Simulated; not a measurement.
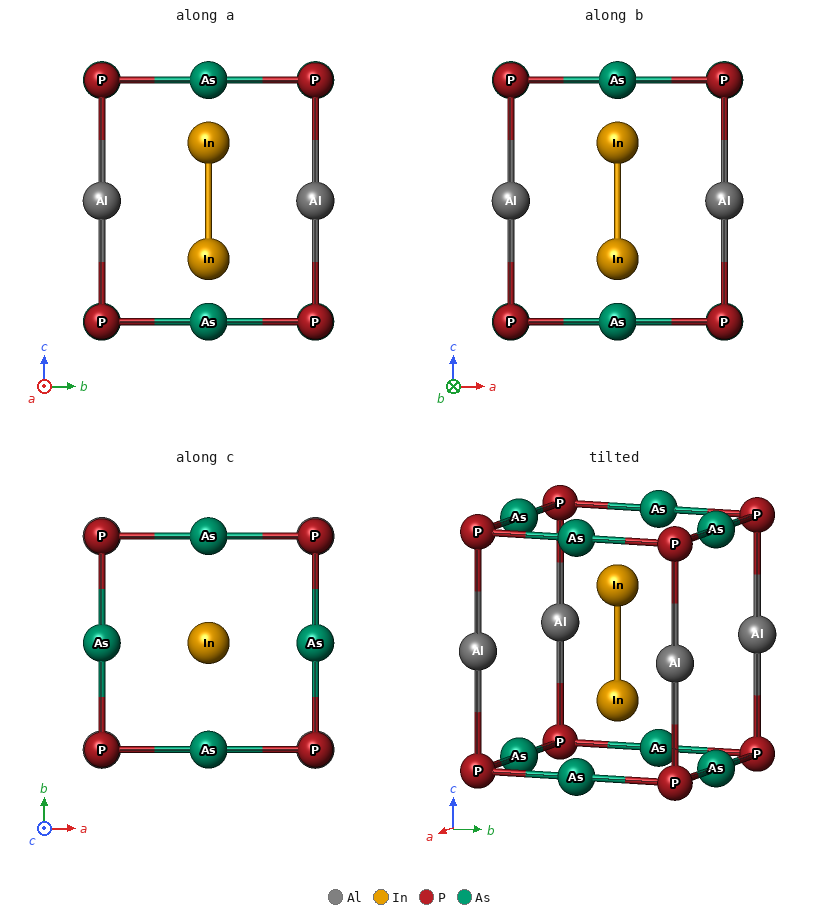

The crystal in a ball-and-stick representation, seen along the a axis, along the b axis, along the c axis and slightly off an axis. Atoms at the boundary of the conventional unit cell (the box) are drawn once for each face, edge or corner they touch.

Lattice parameters: a = 5.0725 Å, b = 5.0725 Å, c = 5.7407 Å, α = 90.000°, β = 90.000°, γ = 90.000°.

Question: Give the structure in the form of a CIF in P1 with every atom of the cell, with free fractional coordinates to two decimals.

Answer:
```cif
data_structure
_symmetry_space_group_name_H-M 'P 1'
_symmetry_Int_Tables_number 1
_cell_length_a 5.0725
_cell_length_b 5.0725
_cell_length_c 5.7407
_cell_angle_alpha 90.000
_cell_angle_beta 90.000
_cell_angle_gamma 90.000
_cell_volume 147.71
loop_
_atom_site_label
_atom_site_type_symbol
_atom_site_fract_x
_atom_site_fract_y
_atom_site_fract_z
_atom_site_occupancy
Al1 Al 0.00 0.00 0.50 1
In1 In 0.50 0.50 0.26 1
In2 In 0.50 0.50 0.74 1
P1 P 0.00 0.00 0.00 1
As1 As 0.00 0.50 0.00 1
As2 As 0.50 0.00 0.00 1
```

The initial geometry was a structure type filled with these elements by a generator (whether the compound takes this form wasn't checked). Relaxation method: DFT PBE, scalar-relativistic, plane waves, PAW.

The PBE cell relaxation behind this (6 atoms in its input) took 2.4 min (wall time) on one thread of Intel Xeon Platinum 8259CL (Skylake/Cascade Lake), with a peak memory of 0.7 GiB. The command was `dft run input.yaml --threads 1 --pin off --max-ram 2560MiB --backend cpu --events-out ev --progress --plain --runs-dir out`. The host was shared, and the program was a development build.
